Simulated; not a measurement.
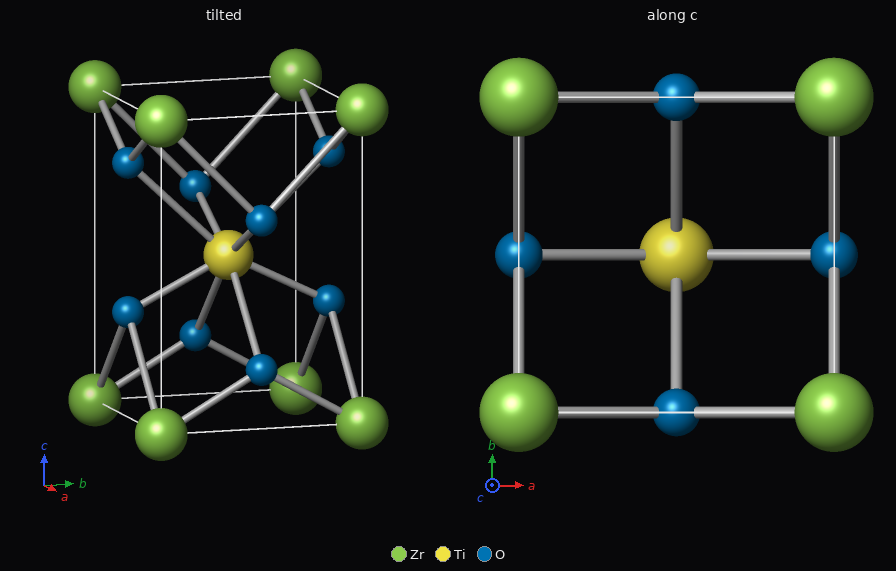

The image is a ball-and-stick drawing of a crystal, viewed slightly off an axis and along the c axis. Thin lines show the conventional unit cell, with boundary atoms drawn in all their periodic places. Cell: a = 3.51 Å, b = 3.51 Å, c = 5.28 Å, α = 90.00°, β = 90.00°, γ = 90.00°.

Origin of the cell: a structure type filled with these elements by a generator (whether the compound takes this form wasn't checked). Earlier steps of the study may have refined or changed the cell and positions. It went into a calculation with the program.

What structure is drawn here?

The structure is one of ZrTiO₄. The atoms follow space group P-4m2 (No. 115); the Bravais lattice is primitive tetragonal. In the cell are 1 Zr, 1 Ti, 4 O, which makes 1 formula unit. The coordination shell of Zr holds eight O in a distorted cubic arrangement at about 2.0 to 2.5 Å. Ti is coordinated by eight O in a distorted cubic arrangement at about 2.0 to 2.4 Å. O is linked to two Zr and two Ti in a distorted tetrahedral arrangement (about 2.0 to 2.5 Å to Zr, 2.0 to 2.4 Å to Ti). Some metal-metal contacts may not be counted. The bonds build a three-dimensional framework.

The calculation used an electronic-structure code, DFT PBE, scalar-relativistic, plane waves, PAW, with a cutoff energy of 420 eV, 8×8×6 k-mesh, Gaussian smearing of 0.02 eV, no spin polarisation.

What is the electronic character?

A semiconductor at this level, with a gap of 2.40 eV, indirect.

What net charge does each kind of atom have (Bader)?

Zr +2.58 e; Ti +2.26 e; O -1.25 to -1.17 e.

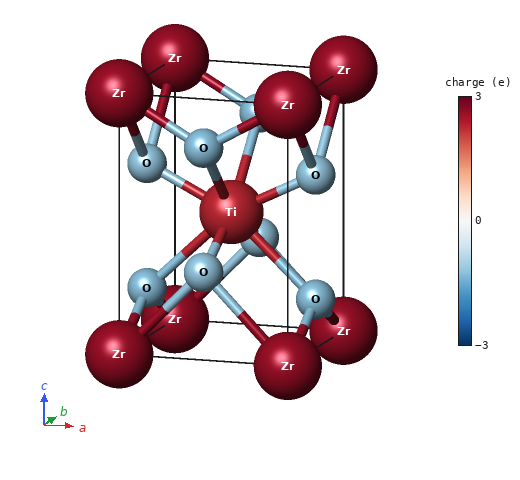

The atoms coloured by those charges. The run's cell of 6 atoms is drawn.

Is the structure relaxed at this level of theory?

Yes. The largest force is 0.01 eV/Å. The pressure is 0.0 GPa, close to zero.

Cost: the PBE single point behind this (6 atoms in its input) needed 1.9 min of wall time on one thread of Intel Xeon Platinum 8259CL (Skylake/Cascade Lake), with a peak memory of 0.54 GiB. Command: `dft run input.yaml --threads 1 --pin off --max-ram 2560MiB --backend cpu --events-out ev --progress --plain --runs-dir out`. The host was shared, so the time is rough. The program was a development build.
